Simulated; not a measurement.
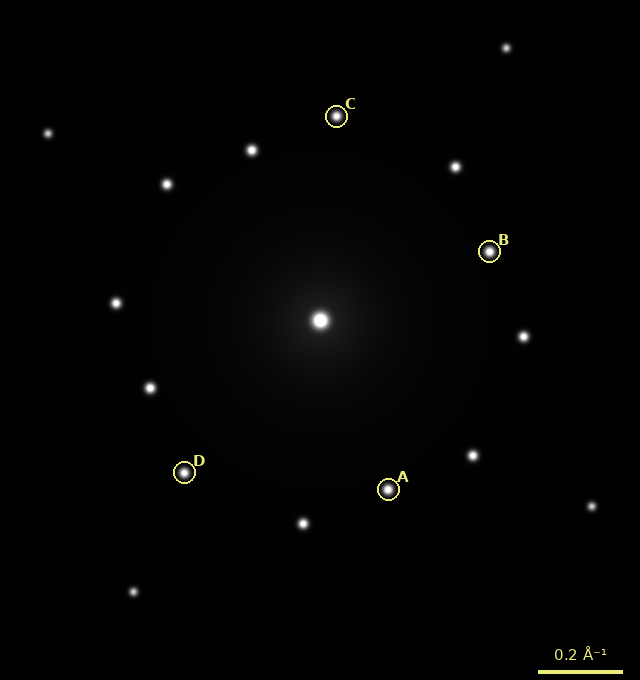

Simulated selected-area electron diffraction pattern (200 kV, kinematic approximation, thin crystal, B = 0.8 Å² for all atoms). The zone axis points towards the electron source and the pattern is seen from the source side.

Cr, space group Pm-3n (No. 223), a = 4.591 Å. Structure: the input geometry of an electronic-structure calculation (not necessarily at equilibrium); the starting structure was generated, so it need not be a known form of this composition.

```json
{"atom": "Cr", "site": "2a", "symmetry": "m-3.", "x": "0.0000", "y": "0.0000", "z": "0.0000"}
{"atom": "Cr", "site": "6c", "symmetry": "-4m.2", "x": "0.2500", "y": "0.0000", "z": "0.5000"}
```

Spot A is indexed -2 0 0 and spot B 0 -2 0.

### Give hkl for C, D.

C = −A + (1/2)B = 2 -1 0 (d = 2.053 Å). D = (1/2)A − B = -1 2 0 (d = 2.053 Å).

### Which zone axis is this?

The cross product of A and B is parallel to [001]; every spot obeys hu + kv + lw = 0.

### What are the spacings of A and B and the angle between them?

d(A) = 2.296 Å, d(B) = 2.296 Å, and the angle is 90.0°.

The calculation behind this (8 atoms in its input) took 1.8 s on 4 threads of Intel Xeon Platinum 8259CL (Skylake/Cascade Lake), with a peak memory of 0.55 GiB. The host was shared, so the time is rough. The program was a development build.
